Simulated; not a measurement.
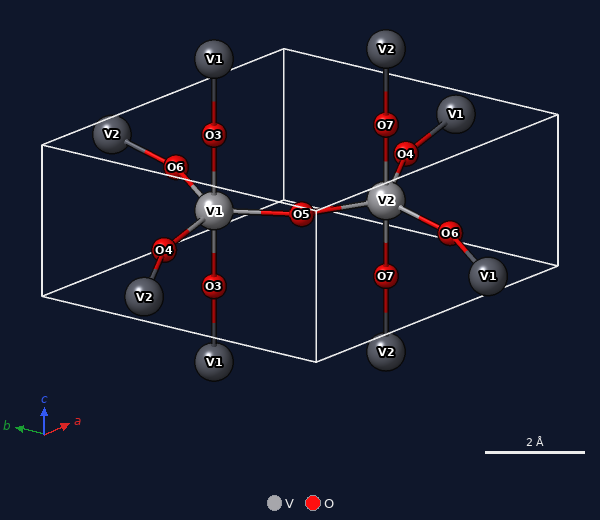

The structure as given in the input (ball-and-stick view of the cell of the calculation, seen at an oblique angle; neighbours outside the cell are drawn fainter; atoms are numbered from 1 in the order of the input).

Run report: V$_{2}$O$_{5}$, band-structure calculation

V$_{2}$O$_{5}$ (P-62m, 7 atoms in the cell), computed with DFT PBE, scalar-relativistic, plane waves, PAW, no spin polarisation.

The structure was made by a generator, so it may or may not be a known phase. Figures and captions count atoms from 1; the log counts them from 0 in places.

## What the program printed
```
scf.n_extra_bands = 17 over 28 filled bands (N_el = 56.0): the run solves 45 bands
Engine: dft, aarch64-unknown-linux-gnu
Pseudopotentials: kind: paw
Pseudopotential: V, paw, valence charge 13, recommended cutoff 420 eV (normal), V.paw
Pseudopotential: O, paw, valence charge 6, recommended cutoff 420 eV (normal), O.paw
Functional definition: PBE
  parameter kappa = 0.804
  parameter beta = 0.06672455060314922
  exchange = pbe_x(kappa = kappa, mu = beta*pi^2/3)
  correlation = pbe_c(beta = beta)
Crystal: 7 atoms, lattice volume = 116.525 Å³
Basis set: ecut = 420 eV, 2275 PW (Γ), exchange–correlation on 90×90×50 points (8 copies of the dense FFT grid, shifted against one another)
Bands: 45, of which v1, the nominal top of the filled ones, is band 28 counted from 1 (27 counted from 0)
Symmetry: 12 space group operations
Space group: P-62m (ITA 189), of the structure as read, at distance tolerance 4.9e-5 Å
k-points: 42 of 360 (time reversal used)
Non-local potential: V, projectors of the file, l = 0: 3, l = 1: 2, l = 2: 3, l = 3: 1
Non-local potential: O, projectors of the file, l = 0: 2, l = 1: 2, l = 2: 1
PAW form: soft (Blöchl's): semilocal exchange-correlation on the pseudo side does not see the compensation charge
PAW one-centre angular grid: V, 590 points (default); XC on 64 Gauss nodes
PAW one-centre angular grid: O, 110 points (default); XC on 64 Gauss nodes
Initial density: superposition of atomic densities (neutral atoms: chi_scale 0, normalization atom), corrected by the library's trained network
Initial wavefunctions: pseudopotential atomic-orbital guess
Functional: x = pbe(κ = 0.804, μ = 0.2195149727645171), c = pbe(β = 0.06672455060314922)
SCF iter   1: F=—  HF=-8664.653701 eV  |F-HF|=—  |Δ(HF+E_count)|=         —  Δρ=8.81e-3  dr2=7.92e-2  ethr=1.77e-3  ⟨swp⟩=6.0  Hψ=7297  notcnv=0  defer=211
preconditioner: auto → Resta (q_TF=auto, 2.415 Å⁻¹)  ε∞=3.7  [insulator: Δε(μ)=0.305 eV  Ē_g=13.151 eV  σ=0.010 eV  W_gap=1.00  n_scr=32 (ndim 8)  ℏωp=21.8 eV  f_vac=0.338  D(μ)=0.00/eV (n_scr^D=0)  ε∞_Penn≈3.7  vacuum switching on, ρ_ref=1.3e-2 e/Å³]
SCF iter   2: F=—  HF=-8664.668906 eV  |F-HF|=—  |Δ(HF+E_count)|=   1.52e-2  Δρ=1.28e-2  dr2=1.84e-1  ethr=1.41e-4  ⟨swp⟩=2.9  Hψ=3570  notcnv=0  defer=398
SCF iter   3: F=—  HF=-8664.649099 eV  |F-HF|=—  |Δ(HF+E_count)|=   1.98e-2  Δρ=2.50e-3  dr2=5.73e-3  ethr=1.41e-4  ⟨swp⟩=2.0  Hψ=2438  notcnv=0  defer=398
SCF iter   4: F=—  HF=-8664.650561 eV  |F-HF|=—  |Δ(HF+E_count)|=   1.46e-3  Δρ=1.27e-3  dr2=1.61e-3  ethr=1.02e-5  ⟨swp⟩=2.0  Hψ=2355  notcnv=0  defer=398
SCF iter   5: F=—  HF=-8664.650328 eV  |F-HF|=—  |Δ(HF+E_count)|=   2.33e-4  Δρ=2.87e-4  dr2=8.00e-5  ethr=2.87e-6  ⟨swp⟩=2.0  Hψ=2369  notcnv=0  defer=398
SCF iter   6: F=—  HF=-8664.650978 eV  |F-HF|=—  |Δ(HF+E_count)|=   6.50e-4  Δρ=9.29e-5  dr2=7.67e-6  ethr=1.43e-7  ⟨swp⟩=2.8  Hψ=2859  notcnv=0  defer=398
SCF iter   7: F=—  HF=-8664.650979 eV  |F-HF|=—  |Δ(HF+E_count)|=   3.47e-7  Δρ=4.33e-5  dr2=1.95e-6  ethr=1.37e-8  ⟨swp⟩=2.4  Hψ=2247  notcnv=0  defer=398
SCF iter   8: F=—  HF=-8664.650979 eV  |F-HF|=—  |Δ(HF+E_count)|=   1.03e-7  Δρ=1.00e-5  dr2=1.26e-7  ethr=3.49e-9  ⟨swp⟩=2.4  Hψ=2022  notcnv=0  defer=398
SCF iter   9: F=-8664.650979 eV  HF=-8664.650979 eV  |F-HF|=8.04e-10  |Δ(HF+E_count)|=   8.93e-9  Δρ=1.81e-6  dr2=3.13e-9  ethr=1.79e-10  ⟨swp⟩=10.7  Hψ=7705  notcnv=0
SCF 1 converged in 9 iterations: F = -8664.650979 eV  dr2 = 3.13e-9
  greatest PAW one-centre occupation: 1.000 electrons in one spin orbital (limit 2), on the V atom at site 1 (counted from 0), in its partial waves of l = 0
```

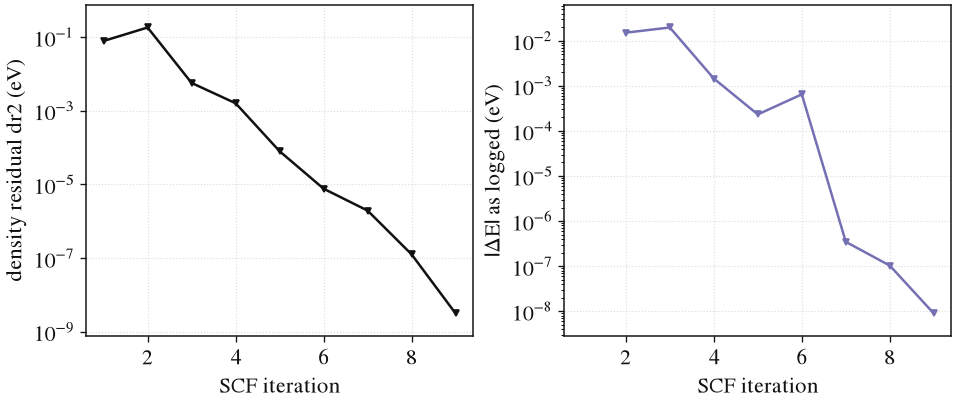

Convergence of the self-consistent field: density residual dr2 and size of the energy change against the SCF iteration. The residual comes down, with one marked jump up, by a factor of about 2.5, at step 2.

```
NSCF: frozen V_eff on 129 k-points
NSCF: frozen V_eff on 70 k-points
SCF converged after 9 iterations
Free energy (F): -8664.650979 eV
Harris-Foulkes:  -8664.650979 eV  (|F-HF|=8.04e-10)
Internal energy: -8664.650979 eV  (E = F + TS)
E sigma→0 (E₀):  -8664.650979 eV
Fermi energy:    2.666222 eV
--- Per-component energies (eV) ---
  E_band       = -857.994956
  E_kinetic    = 1540.480572
  E_local      = -7300.039066  (includes V_loc(G=0)·N_el)
  E_nonlocal   = 134.357222
  E_hartree    = 3061.288530
  E_xc         = -626.622520
  E_vxc        = -796.902193  (∫ρ·V_xc dr)
  E_paw        = -3005.947286  (= ΣΔE_a)
  E_vpaw       = -558.479553  (= ΣTr[D̂ρ^β])
  E_aug_tail   = 0.012595  (compensation charges beyond the density's cutoff)
  E_ewald      = -2468.181025
  E_smearing   = -0.000000  (= −TS)
  E_closure    = -0.000000  (closes the sum)
  Σ components = -8664.650979   (vs F -8664.650979, Δ=0.00e0)
--- Forces (eV/Å), atoms counted from 1 ---
  atom   1  V      0.00000000    -0.00000000     0.00000000
  atom   2  V     -0.00000000     0.00000000     0.00000000
  atom   3  O     -0.00000000    -0.00000000     0.00000000
  atom   4  O     -0.00091868     0.00159120     0.00000000
  atom   5  O     -0.00091868    -0.00159120     0.00000000
  atom   6  O      0.00183736     0.00000000     0.00000000
  atom   7  O     -0.00000000     0.00000000     0.00000000
  max |Σ_I F_I| component: 3.29e-17 eV/Å
--- Stress (GPa, compression-positive) ---
       -0.015346      -0.000000       0.000000
       -0.000000      -0.015346       0.000000
        0.000000       0.000000      -0.003212
  P = ⅓ Tr σ = -0.0113 GPa (-0.113 kbar)
--- Band table (eV; the first three rows and the last of 42) ---
  k-point 0: bands = ["-62.7442", "-62.7408", "-36.6940", "-36.6940", "-36.6326", "-36.6326", "-36.4393", "-36.4324", "-15.6679", "-14.7723", "-14.7723", "-14.6436", "-14.3778", "-2.9027", "-2.7557", "-2.7557", "-0.8187", "-0.8187", "-0.7968", "-0.6872", "-0.6872", "0.4706", "0.5715", "0.8061", "0.8061", "1.7291", "1.7291", "2.0592", "2.7627", "2.7627", "3.5631", "3.5631", "4.9039", "4.9039", "5.2790", "6.6989", "7.3816", "7.3816", "7.8941", "12.7969", "12.7969", "14.6992", "15.1239", "15.1239", "16.8045"]
  k-point 1: bands = ["-62.7441", "-62.7407", "-36.6938", "-36.6938", "-36.6324", "-36.6324", "-36.4442", "-36.4372", "-15.6277", "-14.7677", "-14.7677", "-14.5636", "-14.3403", "-2.9023", "-2.7517", "-2.7517", "-1.0267", "-1.0267", "-0.9976", "-0.7825", "-0.7825", "0.0250", "0.5756", "1.1431", "1.1431", "1.3440", "1.3440", "1.6833", "3.1918", "3.1918", "3.5665", "3.5665", "4.9400", "4.9400", "5.7166", "7.1483", "7.3771", "7.3771", "8.0700", "12.8400", "12.8400", "14.7894", "15.1957", "15.1957", "16.0802"]
  k-point 2: bands = ["-62.7439", "-62.7405", "-36.6930", "-36.6930", "-36.6317", "-36.6317", "-36.4568", "-36.4497", "-15.5287", "-14.7559", "-14.7559", "-14.3454", "-14.2289", "-2.9041", "-2.7414", "-2.7414", "-1.5680", "-1.5660", "-1.5660", "-0.9597", "-0.7450", "-0.7450", "0.5837", "0.7677", "0.7677", "1.0722", "1.7216", "1.7216", "3.5113", "3.5113", "3.9434", "3.9434", "5.0627", "5.0627", "6.5178", "7.3626", "7.3626", "8.1361", "8.5741", "12.9675", "12.9675", "14.4499", "15.3769", "15.3769", "15.5277"]
  k-point 41: bands = ["-62.7416", "-62.7416", "-36.6938", "-36.6606", "-36.6606", "-36.6271", "-36.4860", "-36.4860", "-15.0282", "-15.0282", "-14.7272", "-13.7648", "-13.7648", "-3.1571", "-3.1571", "-2.6359", "-2.6359", "-2.5001", "-2.3122", "-1.8083", "-1.8083", "-1.2067", "-0.3650", "-0.1389", "-0.1389", "1.8431", "1.8431", "2.5050", "5.2570", "5.3156", "5.3156", "5.3443", "5.3443", "5.4600", "5.5855", "5.6263", "9.3119", "9.3119", "11.2410", "11.7592", "13.3979", "13.3979", "13.5158", "13.5158", "16.4845"]
--- Löwdin populations: 7 sites ---
  site symbol       q [e]
     0      V     11.5662
     1      V     11.5662
     2      O      6.5534
     3      O      6.5267
     4      O      6.5267
     5      O      6.5267
     6      O      6.5534
  spilling = 0.003227 (of n_electrons = 56.000000)
--- Bader charges: 7 sites ---
  site symbol  charge [e]  shift [e]
     0      V      2.2666     0.0091
     1      V      2.2666     0.0091
     2      O     -0.8978     0.0027
     3      O     -0.9126     0.0042
     4      O     -0.9126     0.0042
     5      O     -0.9126     0.0042
     6      O     -0.8978     0.0027
  estimated error of the sums over rays = 5.3e-4 e
```

## File bader_charges.tsv
```
# site	symbol	x_ang	y_ang	z_ang	partial_charge_e	electrons	volume_ang3	relative_density_drop	shared_charge_e	partial_wave_shift_e
# quadrature_error_electrons = 5.3e-4
0	V	0.0000	3.5033	1.8272	2.26664	20.73336	7.42	-	2.26664	0.00906
1	V	3.0339	1.7516	1.8272	2.26662	20.73338	7.43	-	2.26662	0.00906
2	O	0.0000	3.5033	0.0000	-0.89778	8.89778	15.29	-	-0.89778	0.00270
3	O	-1.6817	2.9128	1.8272	-0.91257	8.91257	16.36	-	-0.91257	0.00424
4	O	1.3522	2.3422	1.8272	-0.91257	8.91257	16.36	-	-0.91257	0.00424
5	O	3.3634	0.0000	1.8272	-0.91257	8.91257	16.36	-	-0.91257	0.00424
6	O	3.0339	1.7516	0.0000	-0.89778	8.89778	15.29	-	-0.89778	0.00270
```

## File populations.tsv
```
# site	symbol	l	j	q
# orbitals = lowdin
# n_electrons = 56.000000
# spilling = 0.003227
0	V	0_3S	-	1.989362
0	V	0_4S	-	0.345813
0	V	1_3P	-	5.976215
0	V	2_3D	-	3.254765
1	V	0_3S	-	1.989362
1	V	0_4S	-	0.345813
1	V	1_3P	-	5.976215
1	V	2_3D	-	3.254765
2	O	0_2S	-	1.800897
2	O	1_2P	-	4.752506
3	O	0_2S	-	1.773545
3	O	1_2P	-	4.753186
4	O	0_2S	-	1.773545
4	O	1_2P	-	4.753186
5	O	0_2S	-	1.773545
5	O	1_2P	-	4.753186
6	O	0_2S	-	1.800897
6	O	1_2P	-	4.752506
```

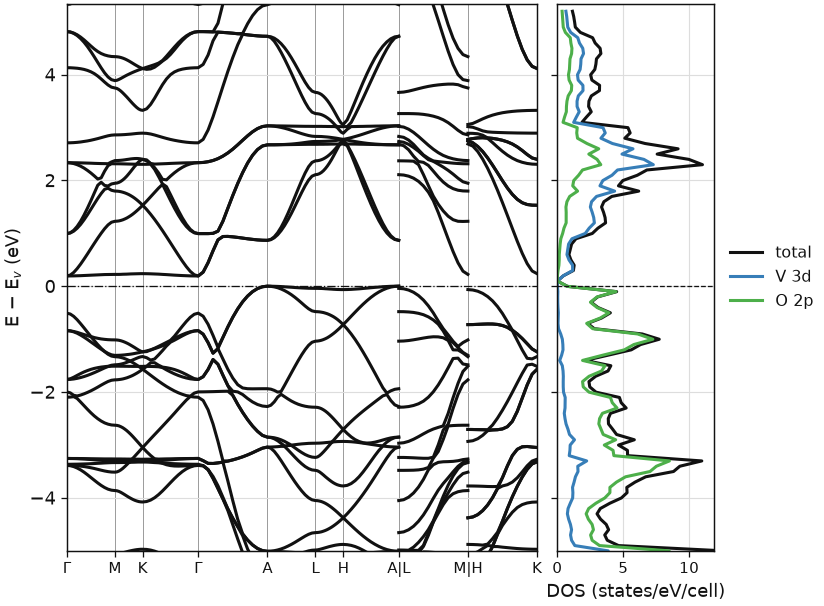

Band structure along Γ–M–K–Γ–A–L–H–A|L–M|H–K and density of states (projected on Löwdin-orthogonalised atomic shells), with energies from the valence-band top. There is a gap of 0.19 eV on this path, indirect, from A to Γ.

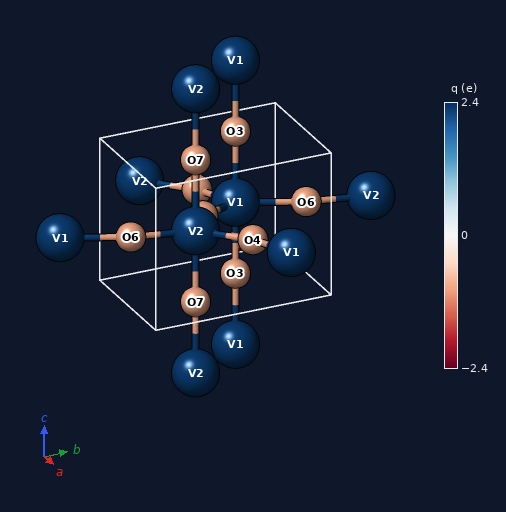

Bader charges, as the colour of each atom (ball-and-stick view of the cell of the calculation, seen slightly off an axis; bonded neighbours outside the cell are drawn too; atoms are numbered from 1 in the order of the input). By element: V +2.27 and O −0.91 to −0.90 e.

This output came from the following input.

## The input
```yaml
crystal:
  lattice:
    - [6.0678468336, 0.0, 0.0]
    - [-3.0339234168, 5.2549095042, 0.0]
    - [0.0, 0.0, 3.6544171604]
  atoms:
    - { symbol: V, position: [0.3333333333, 0.6666666667, 0.5] }
    - { symbol: V, position: [0.6666666667, 0.3333333333, 0.5] }
    - { symbol: O, position: [0.3333333333, 0.6666666667, 0.0] }
    - { symbol: O, position: [0.0, 0.5542916554, 0.5] }
    - { symbol: O, position: [0.4457083446, 0.4457083446, 0.5] }
    - { symbol: O, position: [0.5542916554, 0.0, 0.5] }
    - { symbol: O, position: [0.6666666667, 0.3333333333, 0.0] }
basis:
  ecutwfc: 420
kpoints:
  mp_grid: { grid: [6, 6, 10] }
  band_path:
    path:
      - [[0.0, 0.0, 0.0], [0.5, 0.0, 0.0], [0.33333333, 0.33333333, 0.0], [0.0, 0.0, 0.0], [0.0, 0.0, 0.5], [0.5, 0.0, 0.5], [0.33333333, 0.33333333, 0.5], [0.0, 0.0, 0.5]]
      - [[0.5, 0.0, 0.5], [0.5, 0.0, 0.0]]
      - [[0.33333333, 0.33333333, 0.5], [0.33333333, 0.33333333, 0.0]]
    npoints: 14
hamiltonian:
  xc: pbe
scf:
  occupations: { method: gaussian, width: 0.01 }
  n_extra_bands: 17
output:
  forces: true
  stress: true
  eigenvalues: true
  populations: true
  dos: { projected: true, de: 0.02, nscf_kmesh: { grid: [8, 8, 12] } }
  bader: true
```

Run as:
```bash
dft run input.yaml --threads 1 --pin off --max-ram 2560MiB --backend cpu --events-out ev --progress --plain --runs-dir out
```

## Summary

```tsv
quantity	value
outcome	converged
space group (tolerance 0.01 Å)	P-62m (189)
electrons treated	56
free energy	−8664.6510 eV
Fermi energy	2.666 eV
gap on the k-point mesh	0.19 eV
gap on the band path	0.19 eV
pressure	−0.01 GPa
largest force (length of the vector)	0.002 eV/Å
hardware	1 thread of Arm Neoverse V1, 24 GiB of memory available, shared host
wall time	2.7 min
peak memory	0.61 GiB
```

The run has no spin polarisation, so a magnetic state may lie lower.
